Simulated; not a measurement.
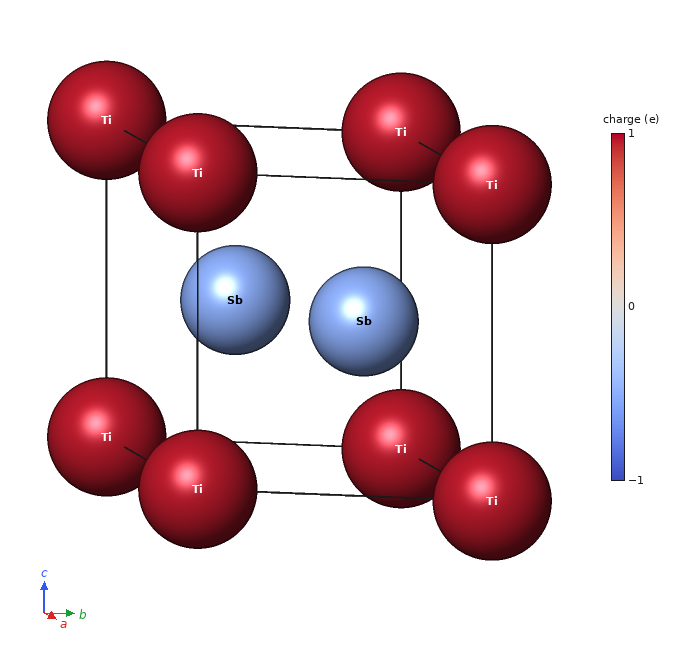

An orthographic spheres-only view of the structure, slightly off an axis. Lines trace the edges of the simulation cell. The atoms of this TiSb$_{2}$ cell are coloured by their Bader charge.

Theory: DFT, PAW plane waves, PBE. Numerical settings: E_cut = 420 eV, k-points on a 9×9×8 grid, Fermi-Dirac smearing of 0.059 eV, no spin polarisation. The pressure of the cell is 33 GPa.

Which element is the most positive, and which the most negative?

Answer. Most positive: Ti; most negative: Sb. Charges: about Ti +1.0 e; Sb -0.5 e.

The geometry is that of a generated cell, made by putting these elements into a known structure type (the compound may or may not exist in this form), without relaxation. It went into a calculation with the program.

At this level of theory the cell isn't at rest (compressed, at 33 GPa), so its distances can differ from those at equilibrium, the more so the softer the solid.

The run behind this (3 atoms in its input) took 25 s (wall time) on one thread (processor not recorded). The program was a development build.
